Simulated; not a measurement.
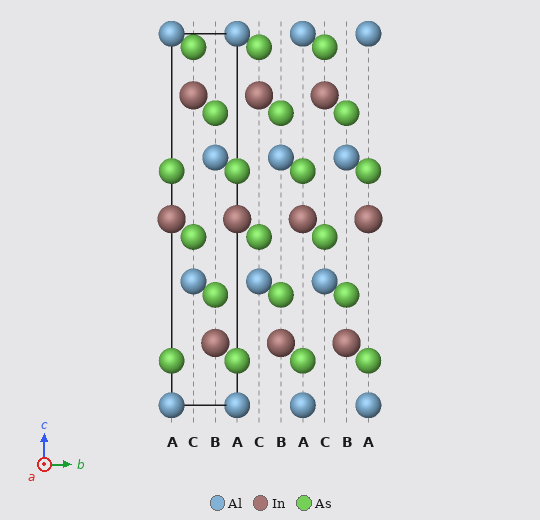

The picture looks along a close-packed row of the hexagonal mesh; c points upwards. The dashed lines mark the three columns A (0, 0), B (1/3, 2/3) and C (2/3, 1/3). The sequence starts with the first layer at or above the cell's origin.

AlInAs₂. Coordinates: the input geometry of an electronic-structure calculation (not necessarily at equilibrium); the starting structure was generated, so it need not be a known form of this composition.

Q: Give the sequence of layers in one repeat, with element and column.

A: Al(A) – As(A) – In(B) – As(B) – Al(C) – As(C) – In(A) – As(A) – Al(B) – As(B) – In(C) – As(C) (twelve layers in 20.43 Å).

Q: How are the As layers alone stacked?

A: As layers alone: ABCABC, the cubic close-packed type.

Q: Which positions between or in the As layers do the other atoms fill?

A: In: three tetrahedral sites; Al: three tetrahedral sites in each hexagonal cell.

The r2SCAN dynamics run behind this (4 atoms in its input) took 7.1 min on 4 threads (processor not recorded). Command: `dft run input.yaml --threads 4 --pin off --max-ram 3686MiB --backend cpu --events-out ev --progress --plain --runs-dir out`. The program was a development build.
